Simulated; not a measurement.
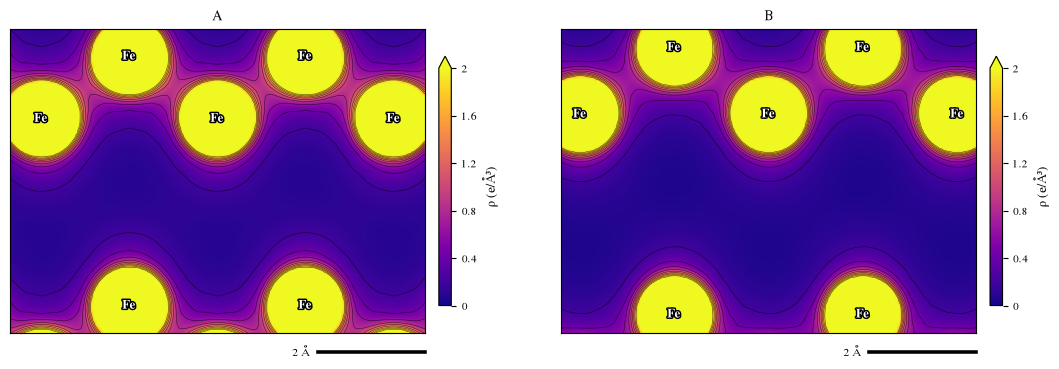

Fe. The valence pseudo-density of two cells that differ in size, on the (101̄) plane of each (indices in the axes of the calculation cell), at one length scale and on one colour scale; one has 12.7 and the other 15.6 Å³ an atom.

Theory: DFT, PBE, plane waves (420 eV) with PAW, scalar-relativistic.

Core electrons are frozen (PAW), and the valence fields are smoothed inside the atomic spheres.

The larger cell:

```xyz
2
Lattice="0.0000 2.5000 2.5000 2.5000 0.0000 2.5000 2.5000 2.5000 0.0000" Properties=species:S:1:pos:R:3 pbc="T T T"
Fe    0.6250    0.6250    0.6250
Fe    4.3750    4.3750    4.3750
```

The smaller cell: a = 3.302 Å, b = 3.302 Å, c = 3.302 Å, α = 60.00°, β = 60.00°, γ = 60.00°.

Question: Which panel shows the smaller cell, and what does the compression change?

Answer: Panel A is the smaller cell, by 19 % in volume. From the larger cell to the smaller, the shortest Fe–Fe contact goes from 2.17 to 2.02 Å, and the density at its midpoint from 0.67 to 0.87 e/Å³; the pressure goes from −10 to 26 GPa.

Run times: of two timed runs behind this (PBE equation of state; inputs of 2 atoms), the shorter took 22 s of wall time and the longer 60 s, on one thread of Intel Xeon Platinum 8259CL (Skylake/Cascade Lake). The hosts were shared, so the times are rough. The program was a development build.
